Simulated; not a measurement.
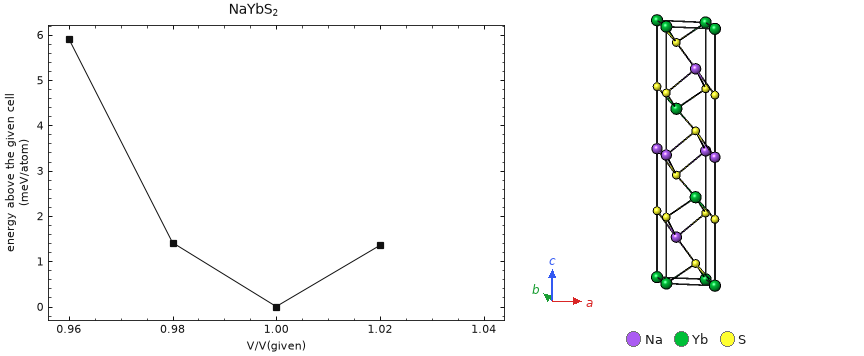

The figure shows the energy above the given cell against V/V(given) for NaYbS₂, space group R-3m (No. 166) (cell built by us, not taken from a database). The conventional cell is drawn beside the plot.

Starting cell:
```yaml
crystal:
  lattice:
    - [1.95214, 1.12707, 6.52804]
    - [-1.95214, 1.12707, 6.52804]
    - [0.00000, -2.25414, 6.52804]
  atoms:
    - { symbol: Na, position: [0.50000, 0.50000, 0.50000] }
    - { symbol: Yb, position: [0.00000, 0.00000, 0.00000] }
    - { symbol: S, position: [0.25818, 0.25818, 0.25818] }
    - { symbol: S, position: [0.74182, 0.74182, 0.74182] }
```

Calculation: plane-wave density functional theory, PAW datasets, Gaussian smearing 0.05 eV: equation of state, the given zero-pressure cell scaled in volume with shape and atoms relaxed. Level: r2SCAN with D4, collinear spin. Hubbard U_eff: Yb 4 eV. The state reached is ferromagnetic.

exact exchange fraction 0; fraction rule fixed; exchange screening 0 1/Å; wave cutoff 500 eV; k mesh 8×8×8.

V(given) is 21.54 Å³/atom.

The point at V/V(given) 1.04 is left out of the plot. What does the calculation give there?

```tsv
V/V(given)	energy above the given cell (meV/atom)
1.04	5.17
```

Keep in mind: no spin-orbit coupling, which matters for these elements; state of the open shells carried from another run.

Cost: 5 of the runs behind this (inputs of 4 atoms) took 87 to 99 s of wall time each (median 98 s), on 4 threads of Arm Neoverse V1. Launch command: `dft run input.yaml --threads 4 --pin off --max-ram 6144MiB --backend cpu --events-out ev --progress --plain --runs-dir out`. The hosts were shared, and the program was a development build.
